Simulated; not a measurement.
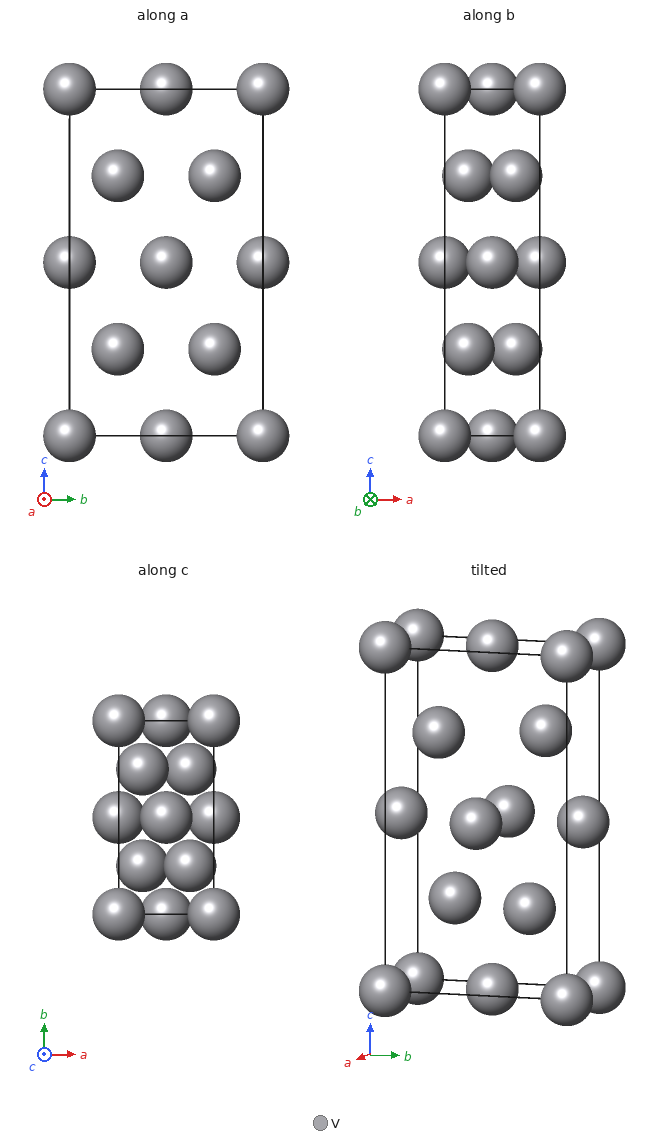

Crystal structure, spheres-only style, seen along the a axis, along the b axis, along the c axis and slightly off an axis. One conventional unit cell is outlined, and atoms on its boundary appear in each equivalent place.

Lattice parameters: a = 2.4809 Å, b = 5.0499 Å, c = 9.0526 Å, α = 90.000°, β = 90.000°, γ = 90.000°.

**Record the structure as a CIF in P1 with every atom of the cell.**

```cif
data_structure
_symmetry_space_group_name_H-M 'P 1'
_symmetry_Int_Tables_number 1
_cell_length_a 2.4809
_cell_length_b 5.0499
_cell_length_c 9.0526
_cell_angle_alpha 90.000
_cell_angle_beta 90.000
_cell_angle_gamma 90.000
_cell_volume 113.41
loop_
_atom_site_label
_atom_site_type_symbol
_atom_site_fract_x
_atom_site_fract_y
_atom_site_fract_z
_atom_site_occupancy
V1 V 0.2500 0.2500 0.2500 1
V2 V 0.5000 0.0000 0.5000 1
V3 V 0.2500 0.7500 0.7500 1
V4 V 0.5000 0.5000 0.0000 1
V5 V 0.7500 0.2500 0.7500 1
V6 V 0.0000 0.0000 0.0000 1
V7 V 0.7500 0.7500 0.2500 1
V8 V 0.0000 0.5000 0.5000 1
```

Source of the structure: a structure type filled with this element by a generator (whether the element takes this form wasn't checked). Earlier steps of the study may have refined or changed the cell and positions. An electronic-structure calculation with the program was run on it.

At this level of theory the cell isn't at rest (stretched, at -7 GPa), so its distances can differ from those at equilibrium, the more so the softer the solid.

Cost: a run of the PBE equation of state behind this (2 atoms in its input) took 20 s of wall time on 2 threads of AMD EPYC 9R14 (Zen 4), with a peak memory of 0.72 GiB. The command was `dft run input.yaml --threads 2 --pin off --max-ram 6144MiB --backend cpu --events-out ev --progress --plain --runs-dir out`. The host was shared, and the program was a development build.
